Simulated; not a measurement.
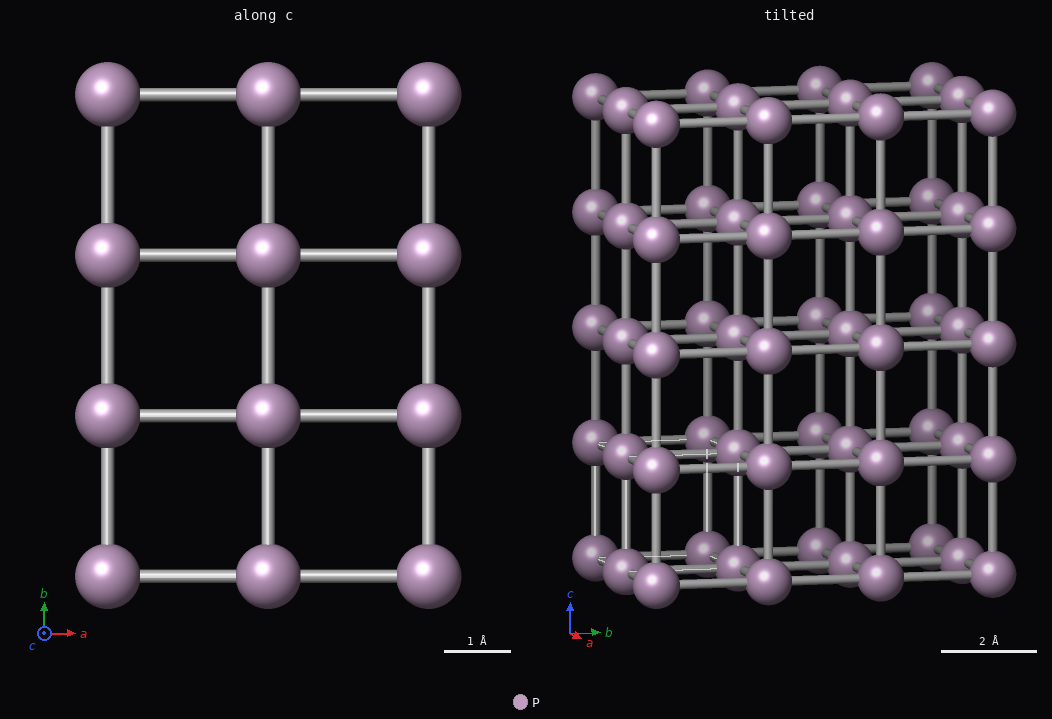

A ball-and-stick rendering, viewed along the c axis and slightly off an axis. Shown are 2×3×4 repeats of the conventional unit cell, one of them outlined in solid lines.

P, space group Pm-3m (No. 221), a = 2.45 Å, b = 2.45 Å, c = 2.45 Å, α = 90.00°, β = 90.00°, γ = 90.00°.

Electronic-structure method: DFT PBE, scalar-relativistic, plane waves, PAW. Parameters: plane waves up to 420 eV, k-points about 0.14 Å⁻¹ apart, Gaussian smearing of 0.1 eV, no spin polarisation.

Question: Is it conducting or gapped at this level?

Answer: No gap: in this calculation bands cross the Fermi level.

Question: How far is the cell from zero pressure?

Answer: The computed pressure is 0.0 GPa, close to zero.

The structure comes from a structure type filled with this element by a generator (whether the element takes this form wasn't checked). Earlier steps of the study may have refined or changed the cell and positions. The program was used for an electronic-structure calculation on it.

Time and hardware: the PBE single point behind this (4 atoms in its input) took 2.7 min on one thread of Arm Neoverse V2, with a peak memory of 0.86 GiB. Command: `dft run input.yaml --threads 1 --pin off --max-ram 2560MiB --backend cpu --events-out ev --progress --plain --runs-dir out`. The host was shared, and the program was a development build.
